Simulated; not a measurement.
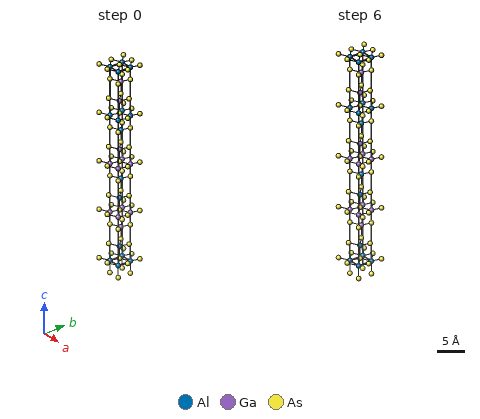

The structure of a crystal of AlGaAs2 (a generated structure, set up in R3m) before (left) and after (right) a relaxation, at one scale.

The picture is a ball-and-stick view of the conventional cell (3 times the calculation's cell), seen slightly off an axis. Lengths and directions refer to the drawn axes.

Computed with an electronic-structure code, DFT, PBE, plane waves, PAW.

Input file:
```yaml
crystal:
  lattice:
    - [1.9291364718, 1.1137874613, 12.6010666667]
    - [-1.9291364718, 1.1137874613, 12.6010666667]
    - [0.0, -2.2275749225, 12.6010666667]
  atoms:
    - { symbol: Al, position: [1.0, 0.0, 0.0] }
    - { symbol: Al, position: [0.25, 0.25, 0.25] }
    - { symbol: Ga, position: [0.5, 0.5, 0.5] }
    - { symbol: Ga, position: [0.75, 0.75, 0.75] }
    - { symbol: As, position: [0.3125, 0.3125, 0.3125] }
    - { symbol: As, position: [0.5625, 0.5625, 0.5625] }
    - { symbol: As, position: [0.8125, 0.8125, 0.8125] }
    - { symbol: As, position: [0.0625, 0.0625, 0.0625] }
kpoints:
  mp_grid: { grid: [8, 8, 8] }
hamiltonian:
  xc: pbe
scf:
  occupations: { method: fermi_dirac, width: 0.02 }
relax:
  f_tol: 0.005
  cell: {}
```

Run as
```bash
dft run input.yaml --threads 4 --pin off --max-ram 6451MiB --backend cpu --events-out ev --progress --plain --runs-dir out
```

What changed between the two?

The energy falls by 0.967 eV per cell of the calculation in 4 accepted moves (6 points after the start). Largest force component: 0.086 eV/Å at the start, 0.00092 eV/Å at the end. The pressure goes from 13.47 to 0.00 GPa. The SCF was repeated twice at an unchanged geometry on a basis and grid sized afresh for the cell, which shifted the energy by 9.5 meV per cell of the calculation at most. The atom that moves furthest relative to the cell is As6 (0.011 Å along −c). Largest moves by element: As 0.011 Å, Al 0.005 Å, Ga 0.003 Å. Cell: a = b 3.858 → 4.057 Å (+5.2 %), c 37.803 → 39.733 Å (+5.1 %). Volume +16.2 %. Some distances before and after: Ga3–As6 2.363 → 2.491 Å, Ga4–As7 2.363 → 2.484 Å, Al1–As5 2.363 → 2.482 Å. The space group stays R3m (No. 160). Cost: 81 s on 4 threads of Arm Neoverse V2, with other jobs on the host, peak memory 0.85 GiB.
